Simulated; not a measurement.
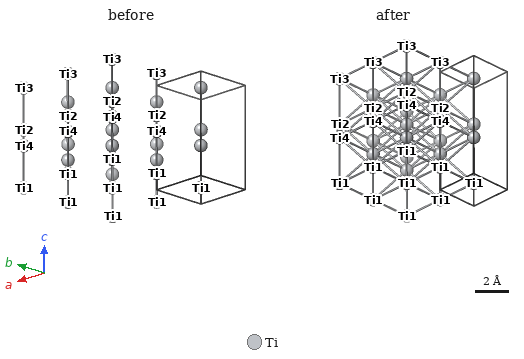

The structure of crystalline Ti (built on the iodine_64 type) (coarse preliminary run) before (left) and after (right) a relaxation, at one scale.

A ball-and-stick model of the cell of the calculation, repeated 3 × 3 × 1 with one cell outlined, seen from a free direction.

Case: iodine type (Cmce, No. 64).

Method: DFT r2SCAN, scalar-relativistic, plane waves, PAW.

Input file:
```yaml
crystal:
  lattice:
    - [2.7162839363, -1.795255889, 0.0]
    - [2.7162839363, 1.795255889, 0.0]
    - [0.0, 0.0, 7.323296181]
  atoms:
    - { symbol: Ti, position: [0.85, 0.15, 0.117] }
    - { symbol: Ti, position: [0.65, 0.35, 0.617] }
    - { symbol: Ti, position: [0.15, 0.85, 0.883] }
    - { symbol: Ti, position: [0.35, 0.65, 0.383] }
basis:
  ecutwfc: 500
kpoints:
  mp_grid: { grid: [6, 6, 4] }
hamiltonian:
  xc: r2scan
scf:
  occupations: { method: gaussian, width: 0.1 }
  lower_state_search: "off"
output:
  forces: true
  stress: true
  eigenvalues: true
relax:
  adjacent_minimum: "off"
  f_tol: 0.04
  max_steps: 70
  cell: { stress_tol: 0.4 }
```

### What changed between the two?

The largest moves relative to the cell, 0.41 Å, are those of Ti1, Ti2, Ti3 and Ti4. Ti3 goes roughly along [1 −1 0]. The drawn cell changes as follows: a = b 3.256 → 2.902 Å (−10.9 %), c 7.323 → 8.273 Å (+13.0 %), γ 66.9° → 89.8°; the volume changes by −2.5 %. Some distances before and after: Ti1–Ti3 2.024 → 2.910 Å, Ti1–Ti4 3.343 → 2.917 Å, Ti1–Ti3 (another image) 3.291 → 2.916 Å, Ti1–Ti1 3.256 → 2.902 Å. Among the angles between lasting bonds that change: Ti3–Ti1–Ti4 105.2° → 90.6°, Ti3–Ti1–Ti4 167.0° → 180.0°, Ti3–Ti1–Ti4 169.5° → 180.0°. The space group (tolerance 0.01 Å) goes from Cmce (No. 64) to Fmmm (No. 69). The energy falls by 523 meV per atom in 7 accepted moves (9 points after the start). The largest force component goes from 1.7 to 0.00019 eV/Å. The pressure goes from −1.98 to −0.27 GPa. The line search rejected the trial step at point 6 of the run, counted from 0. The SCF was repeated once at an unchanged geometry on a basis and grid sized afresh for the cell, which shifted the energy by 0.6 meV per atom at most. The run took roughly 90 core-seconds on a shared host.
